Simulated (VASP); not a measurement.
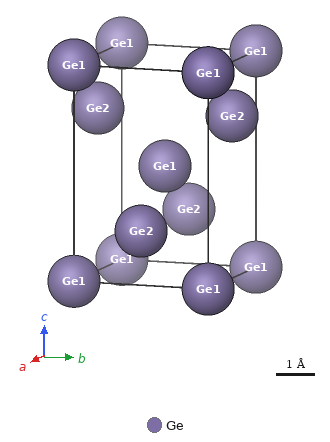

**Figure 1.** The input geometry of run A (spheres-only view of the cell 2 times as large as that of the calculation, set on its symmetry axes, seen slightly off an axis; atoms are numbered from 1 in the order of the input).

**What a change does: band-structure calculation on Ge**

System: Ge (2 atoms in the cell).
Method of run A: DFT, r2SCAN, plane waves, PAW (VASP 6.6.1).

The structure was built on a prototype by a generator. The geometry comes from this level: r2SCAN (a point of a series of strains). 

## INCAR, run A
```
ENCUT = 520.000000
SIGMA = 0.020000
EDIFF = 1.00e-07
ALGO = Normal
METAGGA = R2SCAN
PREC = Accurate
IBRION = -1
ISIF = 2
ISMEAR = -1
NBANDS = 21
NELM = 120
NSW = 0
LASPH = .TRUE.
LCHARG = .TRUE.
LELF = .TRUE.
LWAVE = .FALSE.
LREAL = .FALSE.
```

## KPOINTS, run A
```
KPOINTS created by Atomic Simulation Environment
0
Gamma
8 8 8
0 0 0
```

## KPOINTS_OPT, run A
```
special points
7
Reciprocal
0.0000000000 0.0000000000 0.0000000000 1
0.5000000000 0.0000000000 0.5000000000 1
0.6250000000 0.2500000000 0.6250000000 1
0.3750000000 0.3750000000 0.7500000000 1
0.5000000000 0.5000000000 0.5000000000 1
0.5000000000 0.2500000000 0.7500000000 1
0.0000000000 0.0000000000 0.5000000000 1
```

## POSCAR, run A
```
Ge
 1.0000000000000000
     0.0000000000000000    2.6950298364999998    2.9343236711000000
     2.6950298364999998    0.0000000000000000    2.9343236711000000
     2.6950298364999998    2.6950298364999998    0.0000000000000000
 Ge
   2
Cartesian
  0.0000000000000000  0.0000000000000000  0.0000000000000000
  1.3475149182499997  1.3475149182499997  1.4671618355500000
```

Launched with:
```bash
mpirun -np 1 vasp_std
```

Hardware: 1 CPU thread, shared host.

## OSZICAR and lines of OUTCAR (run A)
```
N       E                     dE             d eps       ncg     rms          rms(c)
DAV:   1     0.167783822487E+03    0.16778E+03   -0.14851E+04  2823   0.382E+03
DAV:   2    -0.331165864935E+01   -0.17110E+03   -0.16583E+03  2488   0.631E+02
DAV:   3    -0.294676123007E+02   -0.26156E+02   -0.25965E+02  2828   0.144E+02
DAV:   4    -0.302882993337E+02   -0.82069E+00   -0.82019E+00  2868   0.299E+01
DAV:   5    -0.303017172888E+02   -0.13418E-01   -0.13418E-01  2808   0.414E+00    0.361E+00
DAV:   6    -0.276437379068E+02    0.26580E+01   -0.29838E-01  2673   0.913E+00    0.209E+00
DAV:   7    -0.276220784111E+02    0.21659E-01   -0.11048E-01  3232   0.444E+00    0.263E-01
[...]
DAV:   1     0.147526280510E+04   -0.73115E+04      325
DAV:   2     0.259977970801E+03   -0.12153E+04      299
DAV:   3     0.751804890537E+02   -0.18480E+03      319
DAV:   4     0.691277695036E+02   -0.60527E+01      339
DAV:   5     0.690267362180E+02   -0.10103E+00      324
DAV:   6     0.690239003696E+02   -0.28358E-02      339
DAV:   7     0.690237788500E+02   -0.12152E-03      358
DAV:   8     0.690237740890E+02   -0.47610E-05      344
DAV:   9     0.690237738211E+02   -0.26785E-06      323
DAV:  10     0.690237738093E+02   -0.11876E-07      217
[... from OUTCAR:]
   NELECT =      28.0000    total number of electrons
 E-fermi :   5.7577
  free  energy   TOTEN  =       -27.6209963344 eV
  energy  without entropy=      -27.6209495129  energy(sigma->0) =      -27.62097292
```

For run B the input was changed thus:
```diff
-ALGO = Normal
-METAGGA = R2SCAN
+GGA = PE
-LCHARG = .TRUE.
-LELF = .TRUE.
+LCHARG = .FALSE.
```

What does this change do to the results?

The total energies belong to different methods, so their difference says nothing on which is more stable or more accurate. The gap of 0.15 eV on the mesh closes. The pressure goes from 5.79 to 8.71 GPa. The functional changes from R2SCAN to PBE. The SCF takes 13 iterations against 17.

## OSZICAR and lines of OUTCAR (run B)
```
N       E                     dE             d eps       ncg     rms          rms(c)
DAV:   1     0.184492540238E+03    0.18449E+03   -0.14505E+04  2815   0.373E+03
DAV:   2     0.173611107122E+02   -0.16713E+03   -0.16200E+03  2488   0.615E+02
DAV:   3    -0.814572482120E+01   -0.25507E+02   -0.25322E+02  2838   0.141E+02
DAV:   4    -0.894082945679E+01   -0.79510E+00   -0.79461E+00  2871   0.291E+01
DAV:   5    -0.895327799296E+01   -0.12449E-01   -0.12448E-01  2803   0.394E+00    0.345E+00
DAV:   6    -0.888101001996E+01    0.72268E-01   -0.24534E-02  2904   0.142E+00    0.204E+00
DAV:   7    -0.884413420564E+01    0.36876E-01   -0.56961E-02  2868   0.206E+00    0.148E-01
[...]
DAV:   1     0.157662950090E+04   -0.72101E+04      325
DAV:   2     0.398016300619E+03   -0.11786E+04      299
DAV:   3     0.217710541682E+03   -0.18031E+03      324
DAV:   4     0.211808186656E+03   -0.59024E+01      329
DAV:   5     0.211714843232E+03   -0.93343E-01      334
DAV:   6     0.211712352209E+03   -0.24910E-02      339
DAV:   7     0.211712249792E+03   -0.10242E-03      347
DAV:   8     0.211712245317E+03   -0.44754E-05      339
DAV:   9     0.211712245080E+03   -0.23681E-06      310
DAV:  10     0.211712245066E+03   -0.13558E-07      217
[... from OUTCAR:]
   NELECT =      28.0000    total number of electrons
 E-fermi :   5.8021
  free  energy   TOTEN  =        -8.8459576326 eV
  energy  without entropy=       -8.8455936493  energy(sigma->0) =       -8.84577564
```

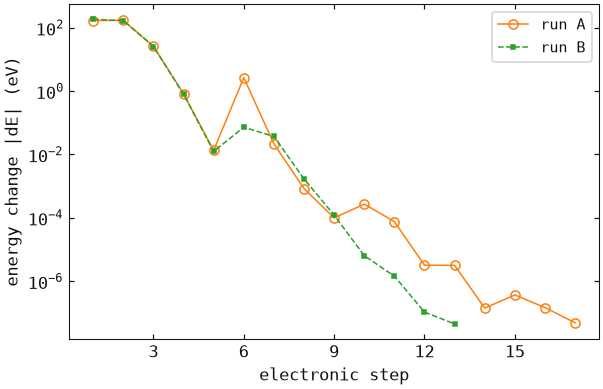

**Figure 2.** Convergence of the two runs: energy change |dE| against the electronic step. Run A takes 17 steps in all, and run B takes 13.

## The two runs side by side

```csv
quantity,run A,run B
outcome,converged,converged
free energy per atom (eV),−13.8105,−4.4230
gap on the mesh (eV),0.15,0.00
pressure (GPa),5.79,8.71
largest force (eV/Å),0.000,0.000
SCF iterations,17,13
irreducible k-points,59,59
```

Wall-clock times with 2 atoms in the input: PBE single point, 58 s; r2SCAN single point, 3.6 min. They ran on one MPI rank of Intel Xeon Platinum 8488C. Each time covers all that its run computed. The machines were shared with other jobs.
